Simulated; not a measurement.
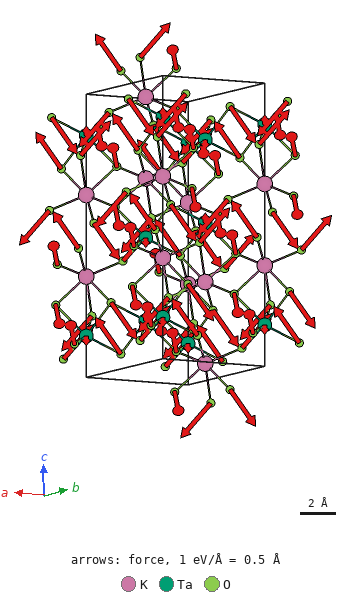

Starting geometry of solid KTaO$_{3}$ (built on the ilmenite type) with the computed forces as red arrows. Style: ball-and-stick. Shown: the conventional cell (3 times the calculation's cell), from a free direction. Lengths and directions refer to the drawn axes.

Theory: DFT, PBEsol, plane waves, PAW. Settings: plane-wave cutoff 420 eV; k-point mesh 4 × 4 × 4; occupations fermi dirac; smearing width 0.03 eV; no spin polarisation; cell and atoms relaxed; force threshold 0.01 eV/Å; at most 120 steps.

Q: What follows when this structure is relaxed?

A: It isn't relaxed: the largest force vector, on O atoms, is 5.50 eV/Å. The final displacements follow the starting forces only in part (cosine between the two patterns 0.81). Over 12 accepted moves (14 points after the start) the energy falls by 1306 meV per atom. The largest force component goes from 3.9 to 0.002 eV/Å. The pressure goes from −28.81 to −0.01 GPa. At 2 points the geometry stayed and the basis and grid were re-selected for the new cell (energy shift of 2.4 meV per atom at most each time). The largest moves relative to the cell, 0.39 Å, are those of O atoms. Largest moves by element: O 0.39 Å, Ta 0.21 Å, K 0.11 Å. The volume changes by −20.8 %, with a = b 6.205 → 5.431 Å (−12.5 %), c 17.127 → 17.706 Å (+3.4 %). Among the contacts that change: Ta–Ta 3.652 → 3.151 Å, O–Ta 2.546 → 2.062 Å, K–K 3.666 → 3.296 Å, O–Ta 2.283 → 1.936 Å. Among the angles between lasting bonds that change: O–K–O 75.5° → 59.0°, O–Ta–O 93.1° → 108.8°, K–O–K 89.3° → 74.7°. The space group stays R-3 (No. 148). The run took 32 s on 2 threads of AMD EPYC 7R13 Processor (Zen 3), with other jobs on the host, peak memory 0.75 GiB.
